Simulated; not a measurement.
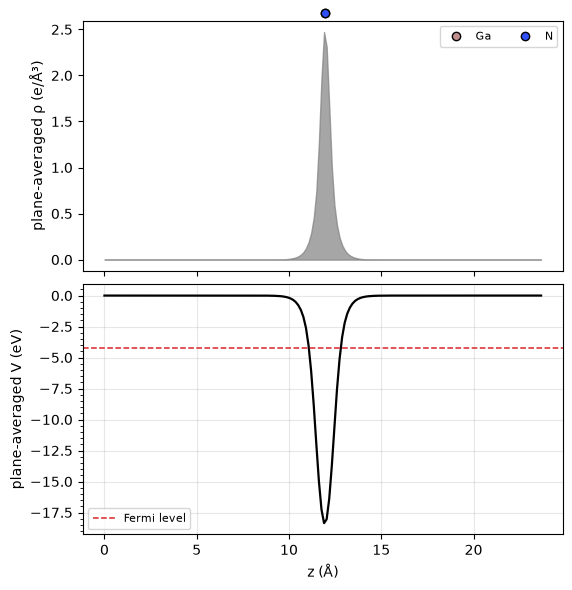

GaN (slab). Plane average of the electrostatic potential energy of an electron and of the valence charge density (pseudo) across the slab. Circles mark the heights of the atoms.

All numbers below come from an electronic-structure code, DFT PBE, scalar-relativistic, plane waves, PAW.

Core electrons are frozen (PAW), and the valence fields are smoothed inside the atomic spheres.

How far above the Fermi level of the calculation is the vacuum level?

4.2 eV. The slab has a gap, so the Fermi level lies inside it and this isn't a work function in the metallic sense.

What are the slab's thickness and the vacuum gap?

The outermost nuclei are 0.0 Å apart, in 1 atomic plane; the empty part of the cell is 23.8 Å wide.

A run of the PBE cell relaxation behind this (2 atoms in its input) needed 7.3 s of wall time on 4 threads of Intel Xeon 6975P-C (Granite Rapids), with a peak memory of 0.55 GiB. The host was shared, and the program was a development build.
